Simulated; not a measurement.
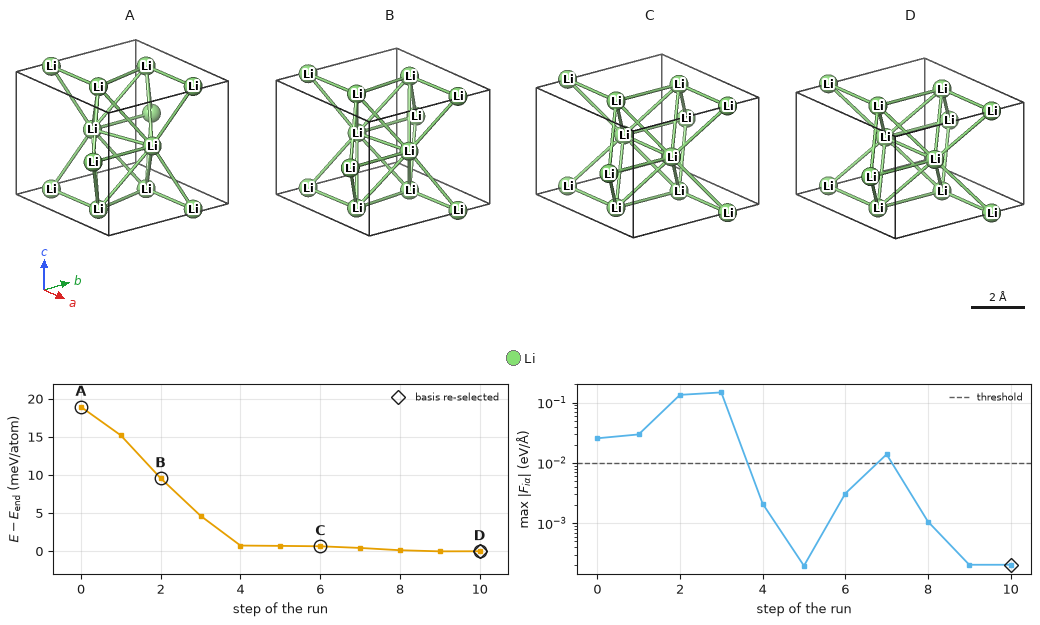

Frames of a relaxation of a crystal of Li (a generated structure, set up in P4_2/mbc), marked on the history of the run. Style: ball-and-stick. Shown: the cell of the calculation, from a free direction.

Theory: DFT PBE, scalar-relativistic, plane waves, PAW.

The input:
```yaml
crystal:
  lattice:
    - [5.79400991, 0.0, 0.0]
    - [0.0, 5.79400991, 0.0]
    - [0.0, 0.0, 5.01749245]
  atoms:
    - { symbol: Li, position: [0.44013903, 0.74627578, 0.0] }
    - { symbol: Li, position: [0.55986097, 0.25372422, 0.0] }
    - { symbol: Li, position: [0.74627578, 0.55986097, 0.5] }
    - { symbol: Li, position: [0.25372422, 0.44013903, 0.5] }
    - { symbol: Li, position: [0.94013903, 0.75372422, 0.0] }
    - { symbol: Li, position: [0.05986097, 0.24627578, 0.0] }
    - { symbol: Li, position: [0.75372422, 0.05986097, 0.5] }
    - { symbol: Li, position: [0.24627578, 0.94013903, 0.5] }
basis:
  ecutwfc: 420
kpoints:
  mp_grid: { grid: [8, 8, 8] }
hamiltonian:
  xc: pbe
scf:
  occupations: { method: gaussian, width: 0.1 }
output:
  forces: true
  stress: true
  eigenvalues: true
relax:
  adjacent_minimum: "off"
  f_tol: 0.01
  max_steps: 80
  cell: { stress_tol: 0.05 }
```

Launched with:
```bash
dft run input.yaml --threads 1 --pin off --max-ram 2560MiB --backend cpu --events-out ev --progress --plain --runs-dir out
```

Describe the path.

After 9 accepted moves (10 points after the start) the energy has fallen by 18.9 meV per atom. Largest force component: 0.026 eV/Å at the start, 0.0002 eV/Å at the end. The pressure goes from −0.47 to 0.01 GPa. The SCF was repeated once at an unchanged geometry on a basis and grid sized afresh for the cell, which shifted the energy by less than 0.05 meV per atom at most. The largest moves relative to the cell, 0.37 Å, are those of 8 atoms (Li1, Li2, Li3, Li4 and others). Li5 goes along +a. The volume changes by −4.3 %, with a = b 5.794 → 6.217 Å (+7.3 %), c 5.017 → 4.173 Å (−16.8 %). Some distances before and after: Li1–Li7 3.591 → 3.030 Å, Li1–Li3 3.257 → 3.031 Å, Li1–Li5 2.897 → 3.108 Å, Li1–Li2 2.937 → 3.108 Å. Bond angles that change, for instance: Li6–Li4–Li6 115.3° → 87.0°, Li3–Li4–Li3 153.1° → 180.0°, Li3–Li4–Li8 104.5° → 90.0°. The space group (tolerance 0.01 Å) goes from P4_2/mbc (No. 135) to I4/mmm (No. 139). Energy changes below include the shifts from bases selected anew. From step 0 to 2: Li atoms move most (0.18 Å), volume −5.7 %, energy −9.4 meV per atom. From step 2 to 6: Li atoms move most (0.19 Å), volume +1.7 %, energy −8.9 meV per atom. From step 6 to 10: volume −0.2 %, energy −0.7 meV per atom.

Run time: the PBE cell relaxation behind this (8 atoms in its input) took 2.4 min of wall time on one thread of Arm Neoverse V1, with a peak memory of 0.49 GiB. The host was shared, and the program was a development build.
